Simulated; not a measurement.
# Two runs on Ge

System: Ge (Fd-3m, 2 atoms in the cell).
Method of the first run: DFT, PBEsol, all-electron LAPW, scalar-relativistic, no spin polarisation.

Its volume is 0.88 times that of the source entry. Text and figures count atoms from 1; the logs count them from 0 in places.

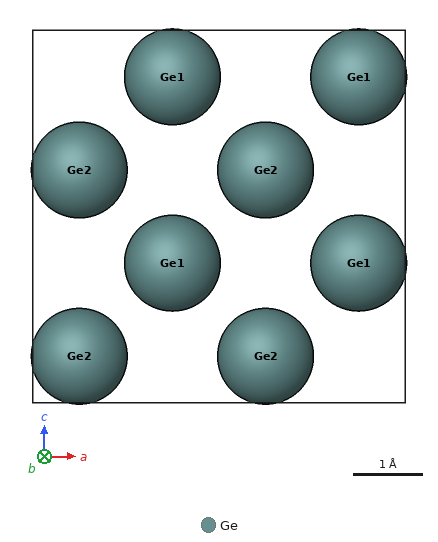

**Figure 1.** The structure as given in the input (spheres-only view of the cell 4 times as large as that of the calculation, set on its symmetry axes, along the b axis; atoms are numbered from 1 in the order of the input).

Input, the first run:
```yaml
crystal:
  lattice:
    - [0.0, 2.7195630688, 2.7195630688]
    - [2.7195630688, 0.0, 2.7195630688]
    - [2.7195630688, 2.7195630688, 0.0]
  atoms:
    - { symbol: Ge, position: [-0.125, -0.125, -0.125] }
    - { symbol: Ge, position: [0.125, 0.125, 0.125] }
kpoints:
  mp_grid: { grid: [13, 13, 13] }
scf:
  occupations: { method: fermi_dirac, width: 0.05 }
hamiltonian:
  xc: pbesol
  pseudopotentials: { kind: all_electron, lapw: { basis_error: 0.001 } }
output:
  forces: true
  stress: true
  eigenvalues: true
  populations: true
```

Launched with:
```bash
dft run input.yaml --threads 1 --pin off --max-ram 2048MiB --backend cpu --events-out ev --progress --plain --runs-dir out
```

Hardware: 1 thread of Intel Xeon (Granite Rapids), 32 GiB of memory available, shared host.

Output, shortened to warnings, some set-up lines, iterations and results (the first run):
```
Basis set: ecut = 349.32977611619356 eV, 609 PW (Γ), exchange–correlation at level 2
Symmetry: 48 space group operations
k-points: 84 of 2197
Initial density: superposition of atomic densities (chi_scale 0.1, normalization cell)
[...]
SCF iter   1: F=—  HF=-114149.656269 eV  |F-HF|=—  |Δ(HF+E_count)|=         —  Δρ=3.38e-2  dr2=5.00e-1  ethr=1.13e-3  ⟨swp⟩=2.0  Hψ=14020  notcnv=0
SCF iter   2: F=—  HF=-114149.523423 eV  |F-HF|=—  |Δ(HF+E_count)|=   1.33e-1  Δρ=1.45e-2  dr2=8.49e-2  ethr=1.13e-3  ⟨swp⟩=2.0  Hψ=6720  notcnv=0
SCF iter   3: F=—  HF=-114149.506429 eV  |F-HF|=—  |Δ(HF+E_count)|=   1.70e-2  Δρ=1.40e-3  dr2=3.77e-4  ethr=8.48e-7  ⟨swp⟩=2.8  Hψ=11490  notcnv=0
SCF iter   4: F=—  HF=-114149.502076 eV  |F-HF|=—  |Δ(HF+E_count)|=         —  Δρ=5.59e-4  dr2=6.38e-5  ethr=8.48e-7  ⟨swp⟩=3.0  Hψ=6802  notcnv=0
SCF iter   5: F=—  HF=-114149.502089 eV  |F-HF|=—  |Δ(HF+E_count)|=   1.29e-5  Δρ=7.04e-5  dr2=1.17e-6  ethr=1.45e-7  ⟨swp⟩=2.9  Hψ=6452  notcnv=0
SCF iter   6: F=-114149.502091 eV  HF=-114149.502091 eV  |F-HF|=1.84e-8  |Δ(HF+E_count)|=   1.70e-6  Δρ=7.37e-6  dr2=1.42e-8  ethr=2.65e-9  ⟨swp⟩=3.0  Hψ=6628  notcnv=0
SCF 1 converged in 6 iterations: F = -114149.502091 eV  dr2 = 1.42e-8
SCF converged after 6 iterations
Free energy (F): -114149.502091 eV
Harris-Foulkes:  -114149.502091 eV  (|F-HF|=1.84e-8)
Internal energy: -114149.501971 eV  (E = F + TS)
E sigma→0 (E₀):  -114149.502031 eV
Entropy (-TS):   -0.000120 eV (-0.060 meV/atom)
Fermi energy:    11.834576 eV
--- Per-component energies (eV) ---
  E_band       = -2015.225580
  E_kinetic    = 116539.766542
  E_xc         = -4258.220858
  E_electrostatic = -226431.047655  (all electrons and nuclei)
  E_smearing   = -0.000120  (= −TS)
  E_closure    = 0.000000  (closes the sum)
  E_atoms      = -114139.838039  (free atoms, spherical and without spin; not in F)
  Σ components = -114149.502091   (vs F -114149.502091, Δ=0.00e0)
  Basis errors (estimates in eV, not in F): energy 4.4e-4 per atom: plane waves 4.0e-4 (2.4e-4 summed), levels above the bands 1.5e-69, relativity 1.1e-8, radial functions 3.3e-5, core shells 7.6e-11; eigenvalues (radial functions only) 4.9e-7; not estimated: angular momenta, meshes, grids; target …
--- Forces (eV/Å), atoms counted from 1 ---
  atom   1  Ge     0.00000000     0.00000000    -0.00000000
  atom   2  Ge     0.00000000     0.00000000    -0.00000000
  max |Σ_I F_I| component: 5.20e-18 eV/Å
--- Stress (GPa, compression-positive) ---
       11.665235       0.000000      -0.000000
        0.000000      11.665235      -0.000000
       -0.000000      -0.000000      11.665235
  P = ⅓ Tr σ = 11.6652 GPa (116.652 kbar)
--- Löwdin populations: 2 sites ---
  site symbol       q [e]
     0     Ge     31.9781
     1     Ge     31.9781
  spilling = 0.000684 (of n_electrons = 64.000000)
```

For the second run the input was changed thus:
```diff
-  pseudopotentials: { kind: all_electron, lapw: { basis_error: 0.001 } }
+  pseudopotentials: { kind: paw }
-  populations: true
+basis:
+  ecutwfc: 300
```

Predict how the results change.

The total energies belong to different models, so their difference says nothing on which is more stable or more accurate. The pressure goes from 11.67 to 11.39 GPa. The number of SCF iterations is the same. The plane waves at Γ go from 609 to 531.

Output, shortened to warnings, some set-up lines, iterations and results (the second run):
```
Warning: basis.ecutwfc = 300 eV is below the records' recommended 420 eV, and the density's cutoff is lower with it unless basis.ecutrho_ratio is high enough to keep the records' density cutoff: compare with a run at a higher cutoff
Basis set: ecut = 300 eV, 531 PW (Γ), exchange–correlation on 48×48×48 points (8 copies of the dense FFT grid, shifted against one another)
Symmetry: 48 space group operations
k-points: 84 of 2197
Initial density: superposition of atomic densities (neutral atoms: chi_scale 0, normalization atom), corrected by the library's trained network
[...]
SCF iter   1: F=—  HF=-8506.577236 eV  |F-HF|=—  |Δ(HF+E_count)|=         —  Δρ=2.71e-3  dr2=1.42e-3  ethr=1.77e-3  ⟨swp⟩=5.9  Hψ=6630  notcnv=0
SCF iter   2: F=—  HF=-8506.563445 eV  |F-HF|=—  |Δ(HF+E_count)|=   1.38e-2  Δρ=2.50e-3  dr2=1.42e-3  ethr=5.08e-6  ⟨swp⟩=2.0  Hψ=3696  notcnv=0
SCF iter   3: F=—  HF=-8506.563148 eV  |F-HF|=—  |Δ(HF+E_count)|=   2.98e-4  Δρ=7.72e-4  dr2=1.21e-4  ethr=5.08e-6  ⟨swp⟩=1.1  Hψ=1518  notcnv=0
SCF iter   4: F=—  HF=-8506.563114 eV  |F-HF|=—  |Δ(HF+E_count)|=   3.35e-5  Δρ=6.91e-5  dr2=1.15e-6  ethr=4.31e-7  ⟨swp⟩=2.0  Hψ=2648  notcnv=0
SCF iter   5: F=—  HF=-8506.563104 eV  |F-HF|=—  |Δ(HF+E_count)|=   1.00e-5  Δρ=8.04e-6  dr2=1.29e-8  ethr=4.12e-9  ⟨swp⟩=2.0  Hψ=2668  notcnv=0
SCF iter   6: F=-8506.563104 eV  HF=-8506.563104 eV  |F-HF|=7.82e-11  |Δ(HF+E_count)|=   6.26e-9  Δρ=7.16e-7  dr2=1.84e-10  ethr=4.61e-11  ⟨swp⟩=1.5  Hψ=4577  notcnv=0
SCF 1 converged in 6 iterations: F = -8506.563104 eV  dr2 = 1.84e-10
SCF converged after 6 iterations
Free energy (F): -8506.563104 eV
Harris-Foulkes:  -8506.563104 eV  (|F-HF|=7.82e-11)
Internal energy: -8506.562984 eV  (E = F + TS)
E sigma→0 (E₀):  -8506.563044 eV
Entropy (-TS):   -0.000120 eV (-0.060 meV/atom)
Fermi energy:    10.231681 eV
--- Per-component energies (eV) ---
  E_band       = -266.451493
  E_kinetic    = 226.782503
  E_local      = -4775.076656  (includes V_loc(G=0)·N_el)
  E_nonlocal   = 848.957567
  E_hartree    = 2103.071704
  E_xc         = -151.715279
  E_vxc        = -131.812177  (∫ρ·V_xc dr)
  E_paw        = -3965.229851  (= ΣΔE_a)
  E_vpaw       = -641.435177  (= ΣTr[D̂ρ^β])
  E_aug_tail   = -0.011070  (compensation charges beyond the density's cutoff)
  E_ewald      = -2795.177774
  E_core_change = 1.835872  (= ΣΔE_core)
  E_smearing   = -0.000120  (= −TS)
  E_closure    = 0.000000  (closes the sum)
  Σ components = -8506.563104   (vs F -8506.563104, Δ=0.00e0)
--- Forces (eV/Å), atoms counted from 1 ---
  atom   1  Ge    -0.00000000    -0.00000000     0.00000000
  atom   2  Ge    -0.00000000    -0.00000000     0.00000000
  max |Σ_I F_I| component: 9.60e-17 eV/Å
--- Stress (GPa, compression-positive) ---
       11.390480       0.000000       0.000000
       -0.000000      11.390480       0.000000
       -0.000000       0.000000      11.390480
  P = ⅓ Tr σ = 11.3905 GPa (113.905 kbar)
```

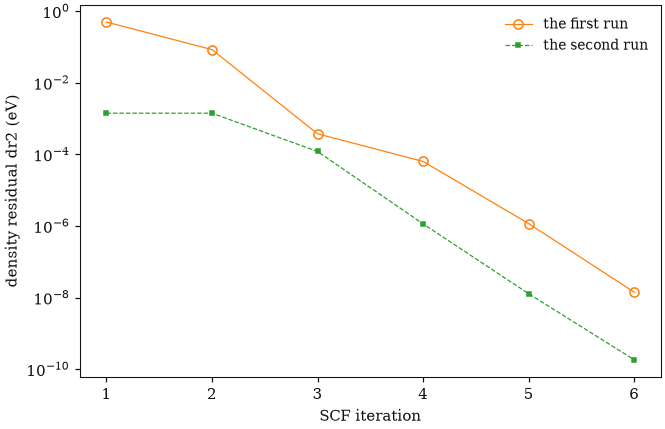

**Figure 2.** Convergence of the two runs: density residual dr2 against the SCF iteration. The first run takes 6 iterations in all, and the second run takes 6.

The two runs side by side:

| quantity | the first run | the second run |
| --- | --- | --- |
| outcome | converged | converged |
| free energy per atom (eV) | −57074.7510 | −4253.2816 |
| pressure (GPa) | 11.67 | 11.39 |
| largest force (eV/Å) | 0.000 | 0.000 |
| SCF iterations | 6 | 6 |
| irreducible k-points | 84 | 84 |
| plane waves at Γ | 609 | 531 |
| wall time (shared host) | 11 s | 1 s |

For the first run: The cell is under a pressure of 11.7 GPa at this level, so it is not at its volume of zero pressure. For the second run: Warnings: the cutoff is below the recommended one.
